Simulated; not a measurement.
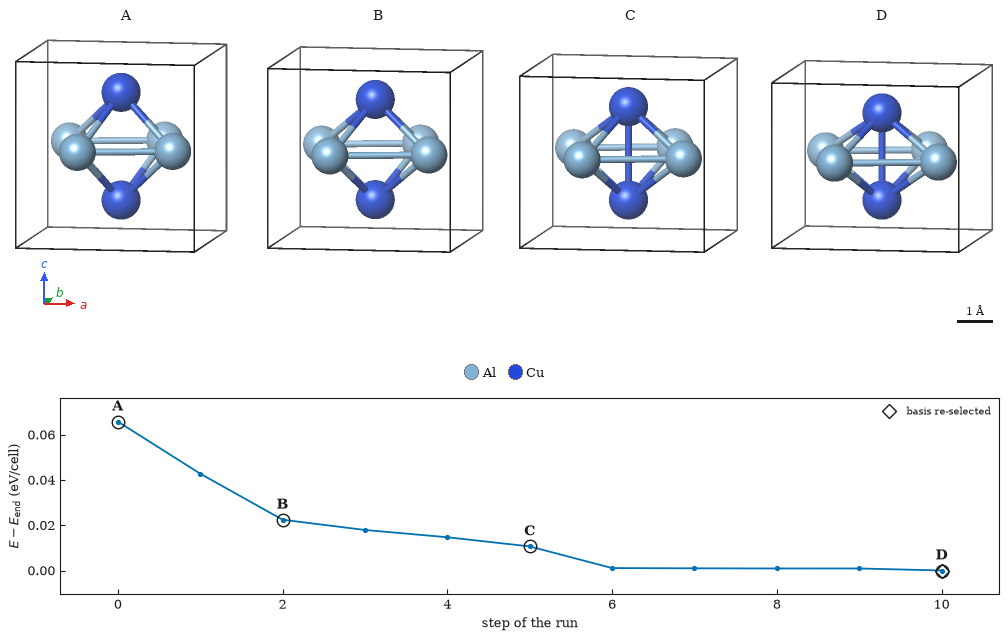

Frames of a relaxation of solid Al2Cu (a generated structure, set up in P4/m), marked on the history of the run. A ball-and-stick model of the cell of the calculation, seen slightly off an axis.

Level of theory: DFT PBE, scalar-relativistic, plane waves, PAW. (plane-wave cutoff 420 eV; k-point mesh 8 × 8 × 8; occupations gaussian; smearing width 0.1 eV; no spin polarisation; cell and atoms relaxed; force threshold 0.01 eV/Å; at most 80 steps)

### Describe the path.

The largest moves relative to the cell, 0.12 Å, are those of Cu atoms. Largest moves by element: Cu 0.12 Å, Al 0.08 Å. Cell: a = b 5.233 → 5.477 Å (+4.7 %), c 5.416 → 4.797 Å (−11.4 %). Volume −3.0 %. Near-neighbour distances that change, for instance: Cu–Cu 3.128 → 2.532 Å, Al–Al 2.756 → 3.003 Å, Al–Al 2.700 → 2.778 Å, Al–Al 2.665 → 2.693 Å. New near contacts form, among them: Cu–Cu (3.13 → 2.53 Å). Among the angles between lasting bonds that change: Al–Cu–Al 102.5° → 118.4°, Al–Cu–Cu 128.8° → 120.8°, Al–Cu–Al 66.9° → 74.8°. The space group stays P4/m (No. 83). After 9 accepted moves (10 points after the start) the energy has fallen by 65.8 meV per cell of the calculation. Largest force component: 0.22 eV/Å at the start, 0.0017 eV/Å at the end. The pressure goes from 0.56 to 0.02 GPa. At 1 point the geometry stayed and the basis and grid were re-selected for the new cell (energy shift of 0.9 meV per cell of the calculation at most each time). Energy changes below include the shifts from bases selected anew. From step 0 to 2: Cu atoms move most (0.05 Å), volume +0.3 %, energy −43.4 meV per cell of the calculation. From step 2 to 5: Cu atoms move most (0.04 Å), volume −2.1 %, energy −11.8 meV per cell of the calculation. From step 5 to 10: Cu atoms move most (0.04 Å), volume −1.2 %, energy −10.6 meV per cell of the calculation.

The PBE cell relaxation behind this (6 atoms in its input) took 4 min of wall time on one thread of Intel Xeon Platinum 8488C (Sapphire Rapids), with a peak memory of 0.62 GiB. The command was `dft run input.yaml --threads 1 --pin off --max-ram 2560MiB --backend cpu --events-out ev --progress --plain --runs-dir out`. The host was shared, so the time is rough. The program was a development build.
